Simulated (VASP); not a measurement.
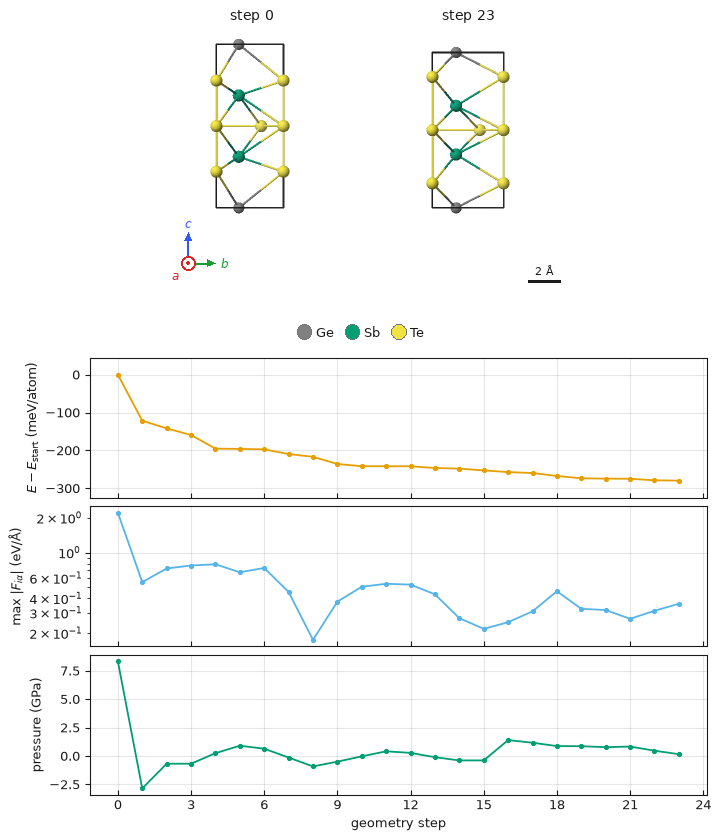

First and last geometry of a relaxation of a crystal of GeSb$_{2}$Te$_{4}$ (a generated structure, set up in P-6m2), with the history of the run. Style: ball-and-stick. Shown: the cell of the calculation, along the a axis.

The run lets cell and atoms move.

Method: Kohn-Sham DFT of a periodic cell, PBE, VASP PAW PBE potentials, recommended (VASP).

Input
```
ALGO = Fast
EDIFF = 1E-4
EDIFFG = -0.08
ENCUT = 520
GGA = PE
IBRION = 2
ISIF = 3
ISMEAR = 0
LASPH = True
LCHARG = False
LREAL = False
LWAVE = False
NELM = 60
NSW = 24
PREC = Normal
SIGMA = 0.15
```

Launched with:
```bash
cat potpaw_PBE.64/Ge_d/POTCAR potpaw_PBE.64/Sb/POTCAR potpaw_PBE.64/Te/POTCAR > POTCAR
mpirun -np 1 vasp_std > vasp.out
```

Q: Read the history and describe the run.

A: The relaxation stopped without meeting its thresholds, so the last structure isn't shown to be converged. After 23 geometry steps the energy has fallen by 280 meV per atom. The largest force component goes from 2.2 to 0.36 eV/Å. Pressure: 8.33 GPa at the start and 0.16 GPa at the end. The largest moves relative to the cell, 0.63 Å, are those of Te atoms. By element the largest moves are Te 0.63 Å, Sb 0.30 Å. Ge stays in place. The drawn cell changes as follows: a = b 4.873 → 5.166 Å (+6.0 %), c 10.282 → 9.771 Å (−5.0 %); the volume changes by +6.8 %. Some distances before and after: Te–Te 4.556 → 3.076 Å, Sb–Te 2.964 → 3.492 Å, Te–Te 2.863 → 3.347 Å, Ge–Te 3.620 → 3.356 Å. Bond angles that change, for instance: Te–Sb–Te 111.1° → 125.6°, Te–Sb–Te 91.1° → 100.8°. The space group stays P-6m2 (No. 187).

Cost: the PBE cell relaxation behind this (7 atoms in its input) lasted 3.7 min of wall time on one MPI rank of Intel Xeon 6975P-C (Granite Rapids). The host was shared with other jobs, which can slow a run.
